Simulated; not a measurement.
**SiC: a changed input and its effect**

System: SiC (2 atoms in the cell).
Method of run A: DFT PBE, scalar-relativistic, plane waves, PAW, no spin polarisation.

The structure was made by a generator, so it may or may not be a known phase. Text and figures count atoms from 1; the logs count them from 0 in places.

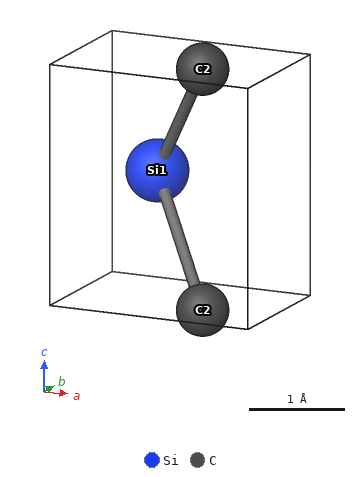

**Figure 1.** The input geometry (ball-and-stick view of the cell of the calculation, seen slightly off an axis; atoms are numbered from 1 in the order of the input). Near neighbours in the crystal (not all of them lie inside the picture): Si has 6 C at 2.09 Å and 2 Si at 2.56 Å; C has 6 Si at 2.09 Å.

### The input, run A
```yaml
crystal:
  lattice:
    - [2.8643927455, 0.0, 0.0]
    - [-1.4321963728, 2.4806368841, 0.0]
    - [0.0, 0.0, 2.5577936373]
  atoms:
    - { symbol: Si, position: [0.3333333333, 0.6666666667, 0.5] }
    - { symbol: C, position: [0.6666666667, 0.3333333333, 0.0] }
basis:
  ecutwfc: 420
kpoints:
  mp_grid: { grid: [24, 24, 22] }
hamiltonian:
  xc: pbe
scf:
  occupations: { method: gaussian, width: 0.1 }
output:
  forces: true
  stress: true
  eigenvalues: true
  write_density: true
  write_potential: true
  elf: true
  volumetric_format: npy
relax:
  adjacent_minimum: "off"
  f_tol: 0.01
  max_steps: 80
  cell: { stress_tol: 0.05 }
```

Launched with:
```bash
dft run input.yaml --threads 1 --pin off --max-ram 2560MiB --backend cpu --events-out ev --progress --plain --runs-dir out
```

Hardware: 1 thread of Intel Xeon @ 2.70GHz, 189 GiB of memory available, shared host.

### Output, shortened to warnings, some set-up lines, iterations and results (run A)
```
Basis set: ecut = 420 eV, 369 PW (Γ), exchange–correlation on 40×40×36 points (8 copies of the dense FFT grid, shifted against one another)
Symmetry: 12 space group operations
k-points: 732 of 12672 (time reversal used)
Initial density: superposition of atomic densities (neutral atoms: chi_scale 0, normalization atom), corrected by the library's trained network
[...]
SCF iter   1: F=—  HF=-884.557096 eV  |F-HF|=—  |Δ(HF+E_count)|=         —  Δρ=1.12e-2  dr2=1.94e-2  ethr=1.77e-3  ⟨swp⟩=5.1  Hψ=44525  notcnv=0
SCF iter   2: F=—  HF=-884.552835 eV  |F-HF|=—  |Δ(HF+E_count)|=   4.26e-3  Δρ=4.62e-3  dr2=2.39e-3  ethr=2.42e-4  ⟨swp⟩=1.2  Hψ=11896  notcnv=0  defer=1
SCF iter   3: F=—  HF=-884.552438 eV  |F-HF|=—  |Δ(HF+E_count)|=   3.97e-4  Δρ=1.96e-3  dr2=2.99e-4  ethr=2.99e-5  ⟨swp⟩=2.2  Hψ=8354  notcnv=0  defer=1
SCF iter   4: F=—  HF=-884.552480 eV  |F-HF|=—  |Δ(HF+E_count)|=   4.20e-5  Δρ=7.07e-4  dr2=3.62e-5  ethr=3.74e-6  ⟨swp⟩=1.0  Hψ=5746  notcnv=0  defer=1
SCF iter   5: F=—  HF=-884.552494 eV  |F-HF|=—  |Δ(HF+E_count)|=   1.39e-5  Δρ=1.18e-4  dr2=9.68e-7  ethr=4.53e-7  ⟨swp⟩=1.9  Hψ=7845  notcnv=0  defer=1
[... 27 lines ...]
SCF iter   2: F=—  HF=-884.553395 eV  |F-HF|=—  |Δ(HF+E_count)|=   6.04e-6  Δρ=2.24e-6  dr2=5.92e-10  ethr=2.33e-11  ⟨swp⟩=2.2  Hψ=8958  notcnv=0
SCF iter   3: F=—  HF=-884.553395 eV  |F-HF|=—  |Δ(HF+E_count)|=  3.41e-12  Δρ=7.98e-7  dr2=1.16e-10  ethr=7.41e-12  ⟨swp⟩=2.6  Hψ=8686  notcnv=0
SCF iter   4: F=-884.553395 eV  HF=-884.553395 eV  |F-HF|=4.09e-12  |Δ(HF+E_count)|=  2.32e-11  Δρ=2.92e-7  dr2=1.33e-11  ethr=1.00e-12  ⟨swp⟩=3.8  Hψ=24338  notcnv=0
SCF 6 converged in 4 iterations: F = -884.553395 eV  dr2 = 1.33e-11
relax step   6: F+E_penalty+E_count = -884.55339512 eV  Δ(F+E_penalty+E_count) = -7.863e-6 eV  max|allowed force component| = 2.961e-16 eV/Å  Δτ_max = 0.0000 Å  P = +0.001 …
basis re-selected at this cell: Δ(F+E_penalty+E_count) = -7.863e-6 eV, ΔP = +0.000 GPa vs the last step (what re-selecting the basis moved, of the pressure what is left beyond the Pulay correction that the steps carried, after the strain that the cell walked since its last selection, with what the …
SCF converged after 4 iterations
Free energy (F): -884.553395 eV
Harris-Foulkes:  -884.553395 eV  (|F-HF|=4.09e-12)
Internal energy: -884.550833 eV  (E = F + TS)
E sigma→0 (E₀):  -884.552114 eV
Entropy (-TS):   -0.002562 eV (-1.281 meV/atom)
Fermi energy:    12.511736 eV
--- Per-component energies (eV) ---
  E_band       = 45.822975
  E_kinetic    = 133.530295
  E_local      = -62.085446  (includes V_loc(G=0)·N_el)
  E_nonlocal   = 50.878697
  E_hartree    = 20.392050
  E_xc         = -105.258426
  E_vxc        = -109.167677  (∫ρ·V_xc dr)
  E_paw        = -611.067119  (= ΣΔE_a)
  E_vpaw       = -8.116988  (= ΣTr[D̂ρ^β])
  E_aug_tail   = 0.000011  (compensation charges beyond the density's cutoff)
  E_ewald      = -310.940895
  E_smearing   = -0.002562  (= −TS)
  E_closure    = 0.000000  (closes the sum)
  Σ components = -884.553395   (vs F -884.553395, Δ=0.00e0)
--- Forces (eV/Å), atoms counted from 1 ---
  atom   1  Si     0.00000000     0.00000000    -0.00000000
  atom   2  C     -0.00000000    -0.00000000     0.00000000
  max |Σ_I F_I| component: 1.62e-17 eV/Å
--- Stress (GPa, compression-positive) ---
        0.000756      -0.000000       0.000000
       -0.000000       0.000756       0.000000
        0.000000       0.000000       0.000714
  P = ⅓ Tr σ = 0.0007 GPa (0.007 kbar)
--- Relaxed structure (4 steps of the walk, 4 accepted, 2 SCFs on fresh bases) ---
  F+E_penalty+E_count = -884.55339512 eV   max|allowed force component| = 2.961e-16 eV/Å   (the final SCF, on the basis selected at the relaxed cell)
  cell:  # Å, volume = 18.2559 Å³
    - [2.8632098646131623, 2.8855596454396355e-11, 0.0]
    - [-1.4316049323315707, 2.4796124791067737, 0.0]
    - [0.0, 0.0, 2.571378149477379]
  atoms:
    - { symbol: Si, position: [0.33333333333333326, 0.6666666666666665, 0.5] }
    - { symbol: C, position: [0.6666666666666665, 0.33333333333333326, 0.0] }
```

The input of run B differs as follows (lines with − go, lines with + come):
```diff
-  mp_grid: { grid: [24, 24, 22] }
+  mp_grid: { grid: [12, 12, 11] }
+  initial_density: { chi_scale: 0.3 }
-  write_density: true
-  write_potential: true
-  elf: true
-  volumetric_format: npy
```

Predict how the results change.

The free energy of run B is 0.11 meV per atom lower, which comes mainly from the change of mesh; a solver setting shouldn't move a converged energy. The number of SCF iterations is the same. The irreducible k-points go from 732 to 114. On the same kind of shared host run B took about 0.15 times as long.

### Output, shortened to warnings, some set-up lines, iterations and results (run B)
```
Basis set: ecut = 420 eV, 369 PW (Γ), exchange–correlation on 40×40×36 points (8 copies of the dense FFT grid, shifted against one another)
Symmetry: 12 space group operations
k-points: 114 of 1584 (time reversal used)
Initial density: superposition of atomic densities (chi_scale 0.3, normalization cell, long waves kept (reshape's long-wave potential 0.00 eV rms))
[...]
SCF iter   1: F=—  HF=-884.855023 eV  |F-HF|=—  |Δ(HF+E_count)|=         —  Δρ=7.43e-2  dr2=1.22e0  ethr=3.10e-3  ⟨swp⟩=5.2  Hψ=6552  notcnv=0
SCF iter   2: F=—  HF=-884.586557 eV  |F-HF|=—  |Δ(HF+E_count)|=   2.68e-1  Δρ=3.11e-2  dr2=2.00e-1  ethr=3.10e-3  ⟨swp⟩=2.2  Hψ=2303  notcnv=0  defer=13
SCF iter   3: F=—  HF=-884.552633 eV  |F-HF|=—  |Δ(HF+E_count)|=   3.39e-2  Δρ=3.47e-3  dr2=1.82e-3  ethr=2.50e-3  ⟨swp⟩=2.9  Hψ=1717  notcnv=0  defer=13
SCF iter   4: F=—  HF=-884.552793 eV  |F-HF|=—  |Δ(HF+E_count)|=   1.60e-4  Δρ=1.52e-3  dr2=4.41e-4  ethr=2.28e-5  ⟨swp⟩=2.1  Hψ=1487  notcnv=0  defer=13
SCF iter   5: F=—  HF=-884.552666 eV  |F-HF|=—  |Δ(HF+E_count)|=   1.27e-4  Δρ=5.64e-4  dr2=6.45e-5  ethr=5.52e-6  ⟨swp⟩=1.3  Hψ=974  notcnv=0  defer=13
[... 27 lines ...]
SCF iter   2: F=—  HF=-884.553615 eV  |F-HF|=—  |Δ(HF+E_count)|=   6.88e-6  Δρ=1.52e-5  dr2=6.71e-9  ethr=4.58e-10  ⟨swp⟩=2.0  Hψ=1356  notcnv=0
SCF iter   3: F=—  HF=-884.553615 eV  |F-HF|=—  |Δ(HF+E_count)|=   1.44e-8  Δρ=6.76e-6  dr2=1.14e-9  ethr=8.38e-11  ⟨swp⟩=2.0  Hψ=1281  notcnv=0
SCF iter   4: F=-884.553615 eV  HF=-884.553615 eV  |F-HF|=7.96e-12  |Δ(HF+E_count)|=   3.70e-9  Δρ=4.30e-7  dr2=1.01e-11  ethr=1.00e-12  ⟨swp⟩=4.2  Hψ=4069  notcnv=0
SCF 6 converged in 4 iterations: F = -884.553615 eV  dr2 = 1.01e-11
relax step   6: F+E_penalty+E_count = -884.55361527 eV  Δ(F+E_penalty+E_count) = -2.125e-4 eV  max|allowed force component| = 2.220e-16 eV/Å  Δτ_max = 0.0000 Å  P = +0.017 …
basis re-selected at this cell: Δ(F+E_penalty+E_count) = -2.125e-4 eV, ΔP = +0.017 GPa vs the last step (what re-selecting the basis moved, of the pressure what is left beyond the Pulay correction that the steps carried, after the strain that the cell walked since its last selection, with what the …
SCF converged after 4 iterations
Free energy (F): -884.553615 eV
Harris-Foulkes:  -884.553615 eV  (|F-HF|=7.96e-12)
Internal energy: -884.550316 eV  (E = F + TS)
E sigma→0 (E₀):  -884.551965 eV
Entropy (-TS):   -0.003300 eV (-1.650 meV/atom)
Fermi energy:    12.480111 eV
--- Per-component energies (eV) ---
  E_band       = 45.548618
  E_kinetic    = 133.328940
  E_local      = -62.161270  (includes V_loc(G=0)·N_el)
  E_nonlocal   = 50.944240
  E_hartree    = 20.324360
  E_xc         = -105.224351
  E_vxc        = -109.116998  (∫ρ·V_xc dr)
  E_paw        = -611.050248  (= ΣΔE_a)
  E_vpaw       = -8.095033  (= ΣTr[D̂ρ^β])
  E_aug_tail   = 0.000011  (compensation charges beyond the density's cutoff)
  E_ewald      = -310.711999
  E_smearing   = -0.003300  (= −TS)
  E_closure    = -0.000000  (closes the sum)
  Σ components = -884.553615   (vs F -884.553615, Δ=0.00e0)
--- Forces (eV/Å), atoms counted from 1 ---
  atom   1  Si     0.00000000    -0.00000000     0.00000000
  atom   2  C     -0.00000000     0.00000000     0.00000000
  max |Σ_I F_I| component: 0.00e0 eV/Å
--- Stress (GPa, compression-positive) ---
        0.007702      -0.000000       0.000000
       -0.000000       0.007702       0.000000
        0.000000       0.000000       0.034899
  P = ⅓ Tr σ = 0.0168 GPa (0.168 kbar)
--- Relaxed structure (5 steps of the walk, 5 accepted, 1 SCFs on fresh bases) ---
  F+E_penalty+E_count = -884.55361527 eV   max|allowed force component| = 2.220e-16 eV/Å   (the final SCF, on the basis selected at the relaxed cell)
  cell:  # Å, volume = 18.2953 Å³
    - [2.865564630038443, 2.8879328080563318e-11, 0.0]
    - [-1.4327823150442318, 2.481651765785008, 0.0]
    - [0.0, 0.0, 2.5727013686744566]
  atoms:
    - { symbol: Si, position: [0.33333333333333326, 0.6666666666666666, 0.4999999999999999] }
    - { symbol: C, position: [0.6666666666666665, 0.33333333333333326, 0.0] }
```

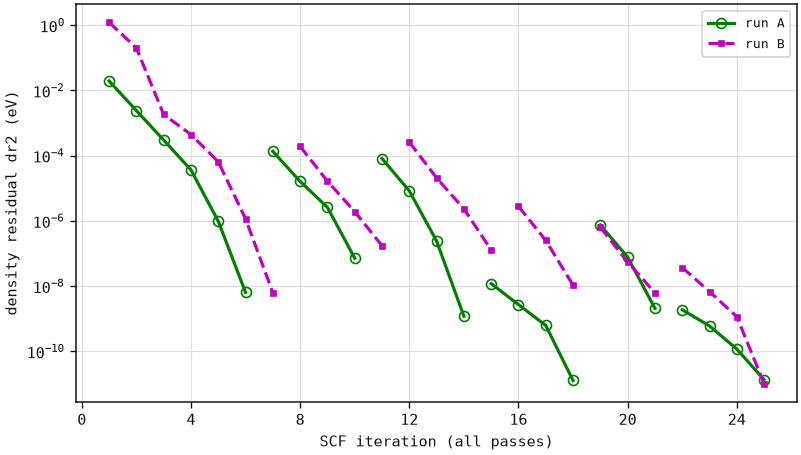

**Figure 2.** Convergence of the two runs: density residual dr2 against the SCF iteration. A break in a curve parts two SCF passes. Run A takes 25 iterations in all, and run B takes 25.

### The two runs side by side

| quantity | run A | run B |
| --- | --- | --- |
| outcome | converged | converged |
| free energy per atom (eV) | −442.2767 | −442.2768 |
| energy per atom, smearing taken to zero (eV) | −442.2761 | −442.2760 |
| gap on the mesh (eV) | 0.00 | 0.00 |
| pressure (GPa) | 0.00 | 0.02 |
| volume per atom (Å³) | 9.13 | 9.15 |
| largest force (eV/Å) | 0.000 | 0.000 |
| SCF iterations | 25 | 25 |
| irreducible k-points | 732 | 114 |
| wall time (shared host) | 97 s | 15 s |

For run B: These settings are looser than, or depart from, a standard set-up, so the numbers are not reference values for this system.
